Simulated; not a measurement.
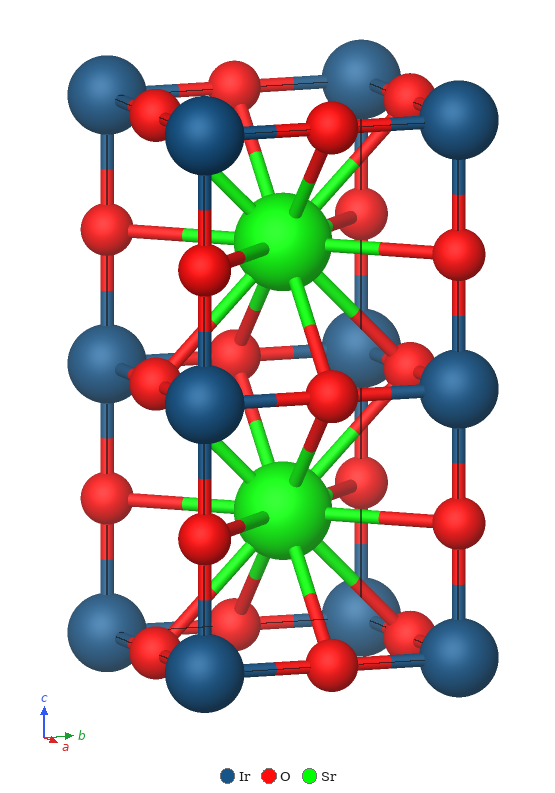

Crystal structure, ball-and-stick style, seen slightly off an axis. Thin lines show the simulation cell, with boundary atoms drawn in all their periodic places.

```
CELL_PARAMETERS angstrom
4.02110 0.00000 0.00000
0.00000 4.02110 0.00000
0.00000 0.00000 8.04219
ATOMIC_POSITIONS crystal
Ir 0.00000 0.00000 0.00000
Ir 0.00000 0.00000 0.50000
O 0.50000 0.00000 0.00000
O 0.50000 0.00000 0.50000
O 0.00000 0.50000 0.00000
O 0.00000 0.50000 0.50000
O 0.00000 0.00000 0.25000
O 0.00000 0.00000 0.75000
Sr 0.50000 0.50000 0.25000
Sr 0.50000 0.50000 0.75000
```

The calculation used DFT, PAW plane waves, PBE, with E_cut = 420 eV, a 6×6×3 k-point grid, Gaussian smearing of 0.013 eV, collinear spins.

What net charge does each kind of atom have (Bader)?

Answer. Sr +1.62 e; Ir +1.70 e; O -1.11 e.

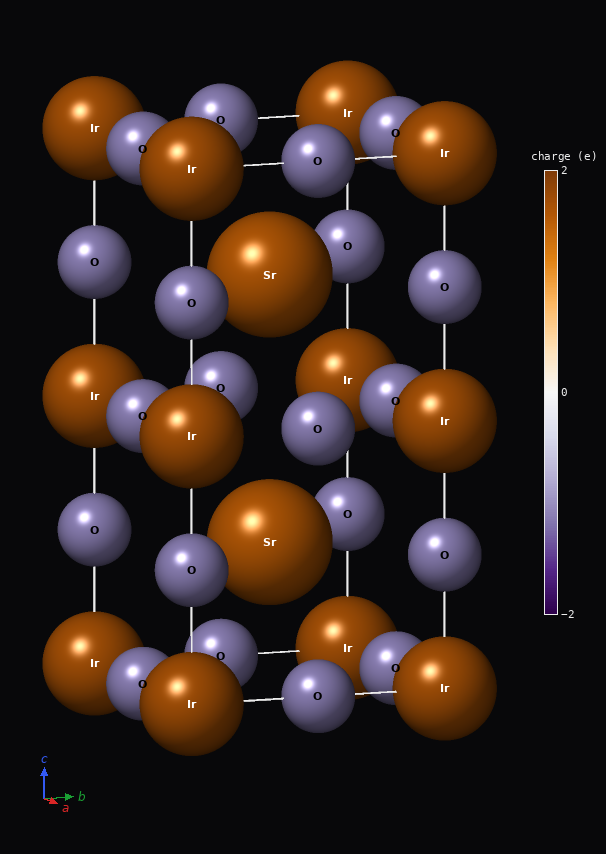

The atoms coloured by those charges.

Provenance: a generated cell, made by putting these elements into a known structure type (the compound may or may not exist in this form); not relaxed. It went into a calculation with the program.

Timing: the run behind this (10 atoms in its input) took 54 s of wall time on 2 threads (processor not recorded). The program was a development build.
